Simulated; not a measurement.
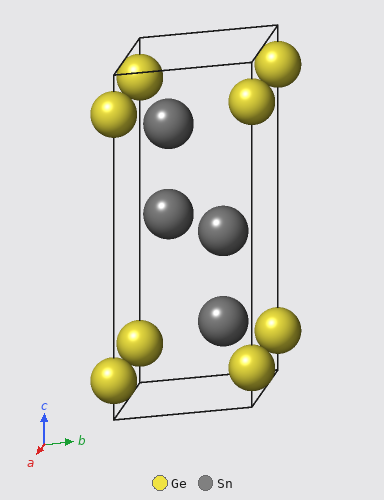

A spheres-only rendering, viewed slightly off an axis. The outline marks the conventional unit cell.

Sn2Ge, space group P-3m1 (No. 164), a = 4.45 Å, b = 4.45 Å, c = 10.84 Å, α = 90.00°, β = 90.00°, γ = 120.00°.

Method used: DFT, r2SCAN, plane waves, PAW. It ran with wavefunction cutoff 500 eV, k-grid 6×6×2, Fermi-Dirac smearing of 0.02 eV, no spin polarisation.

### How large a gap does the method give, if there is one?

No gap: in this calculation bands cross the Fermi level.

### Would the cell expand or shrink if it could?

The computed pressure is 0.0 GPa, close to zero.

It goes back to a structure type filled with these elements by a generator (whether the compound takes this form wasn't checked). Earlier steps of the study, as a rule a relaxation of our own, may have changed the cell and positions, so they can lie some per cent off the listed ones. A calculation with the program used it as input.

Time and hardware: the r2SCAN single point behind this (6 atoms in its input) took 9.4 s of wall time on 4 threads of Arm Neoverse N1, with a peak memory of 1 GiB. The host was shared, and the program was a development build.
